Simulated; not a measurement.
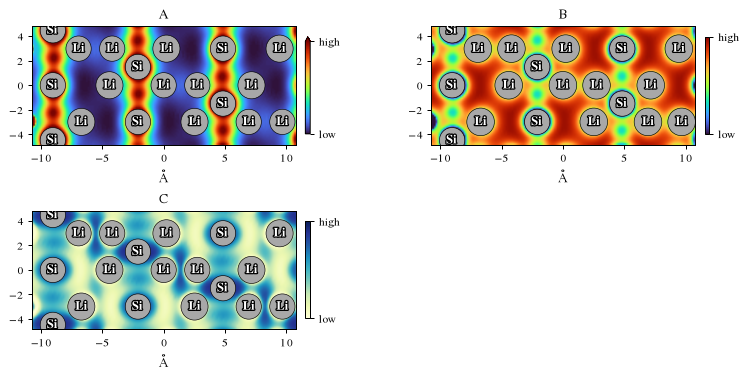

LiSi: 3 fields on the (110) plane of the conventional cell, with unlabelled colour scales. Grey discs cover the atomic cores.

Space group R-3m; a structure generated by program, which may or may not match a known phase.

These are results of DFT PBE, scalar-relativistic, plane waves, PAW, not measurements.

Q: Match the panels to the quantities (electron localisation function, electrostatic potential energy of an electron and valence pseudo-density).

A: Panel A: valence pseudo-density. Panel B: electrostatic potential energy of an electron (low next to the atoms, rising into the space between them). Panel C: electron localisation function. From the grid: Li–Si (2.57 Å): ρ is about 0.22 e/Å³ halfway; the ELF peaks at about 0.80 in the valence shell of Si, 1.0 Å from its nucleus, and is about 0.70 at the midpoint. Li–Si (2.76 Å): the density is about 0.18 e/Å³ at the midpoint; the ELF peaks at about 0.80 in the valence shell of Si, 1.0 Å from its nucleus, and is about 0.65 at the midpoint.

The PBE cell relaxation behind this (8 atoms in its input) took 2.7 min of wall time on one thread of Intel Xeon at 2.7 GHz, with a peak memory of 0.83 GiB. The command was `dft run input.yaml --threads 1 --pin off --max-ram 2560MiB --backend cpu --events-out ev --progress --plain --runs-dir out`. The host was shared, and the program was a development build.
